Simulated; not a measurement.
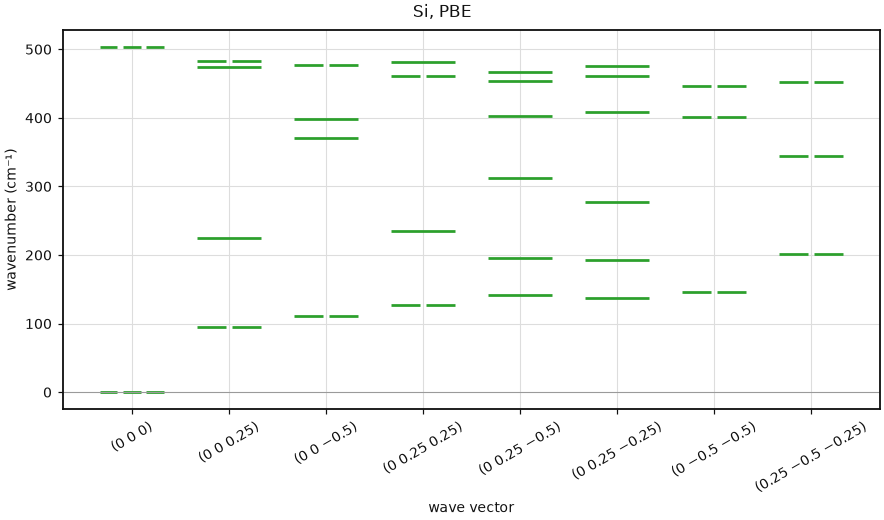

The figure shows the phonon frequencies at several wave vectors (in fractions of the reciprocal vectors of the given cell) for Si, space group Fd-3m (No. 227). Imaginary frequencies are drawn as negative.

Structure:
```xyz
2
Lattice="0.0000 2.7352 2.7352 2.7352 0.0000 2.7352 2.7352 2.7352 0.0000" Properties=species:S:1:pos:R:3 pbc="T T T"
Si    0.0000    0.0000    0.0000
Si    1.3676    1.3676    1.3676
```

Computed with an electronic-structure code: harmonic phonon frequencies at the irreducible points of a q mesh with atoms at rest in the given cell, q in fractions of the reciprocal cell vectors, no long-range term at q = 0, imaginary frequencies are negative, the first points where there are many; plane waves with PAW datasets. Level: PBE, no spin polarisation.

- wave cutoff: 420 eV
- k mesh: 8×8×8
- occupations: fixed
- pressure: 0 GPa
- phonon method: linear response
- q mesh: 4×4×4

Q: What do the frequencies say about stability?

A: No frequency is imaginary, so the structure is stable to these displacements at the wave vectors computed.

Q: What is the highest frequency?

A: The highest mode among the wave vectors computed lies at 502.9 cm⁻¹, at (0 0 0).

Limits of the calculation: a crossing between the sampled k points may be missed; response not fully shown to be converged on the k mesh.

Cost: the PBE phonon run behind this took 42 s (wall time) on one thread of Intel Xeon 6975P-C (Granite Rapids), with a peak memory of 0.74 GiB. Command: `dft run input.yaml --threads 1 --pin off --max-ram 2560MiB --backend cpu --events-out ev --progress --plain --runs-dir out`. The host was shared, and the program was a development build.
